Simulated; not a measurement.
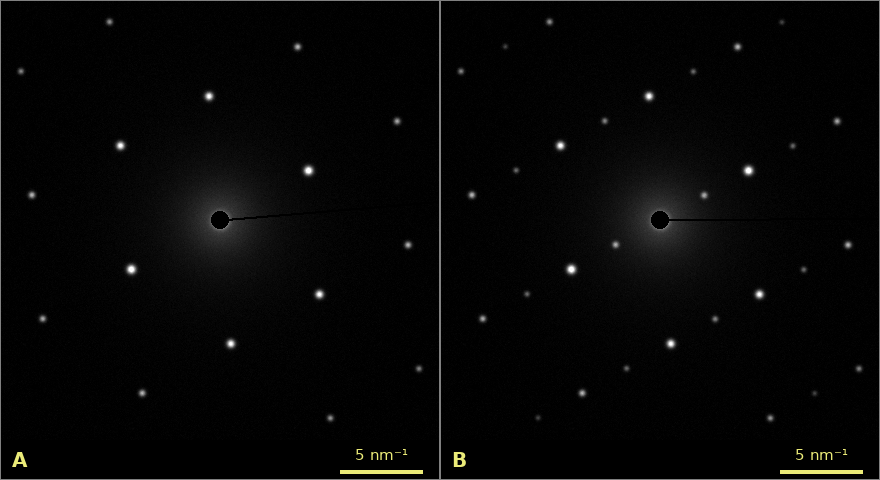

Two kinematic electron diffraction simulations (200 kV, B = 0.5 Å²) along [210] of ScRu, space group Pm-3m (No. 221), a = 3.214 Å. In one, Sc and Ru are ordered as in the structure; in the other they share their sites at random (average scattering factor, positions unchanged, diffuse scattering left out). Structure: the input geometry of an electronic-structure calculation (not necessarily at equilibrium).

> Which pattern belongs to the ordered crystal, and which reflections tell?

B is ordered. It has superlattice reflections such as 0 0 1, 1 -2 0, 0 0 3, 1 -2 -2 (d = 3.21 Å for the first), whose structure factor is proportional to f(Sc) − f(Ru); they vanish when the two elements are mixed, because the mixed crystal has a smaller primitive cell, and only the fundamental reflections remain.

The PBEsol single point behind this (2 atoms in its input) took 0.43 s on 4 threads (processor not recorded). The program was a development build.
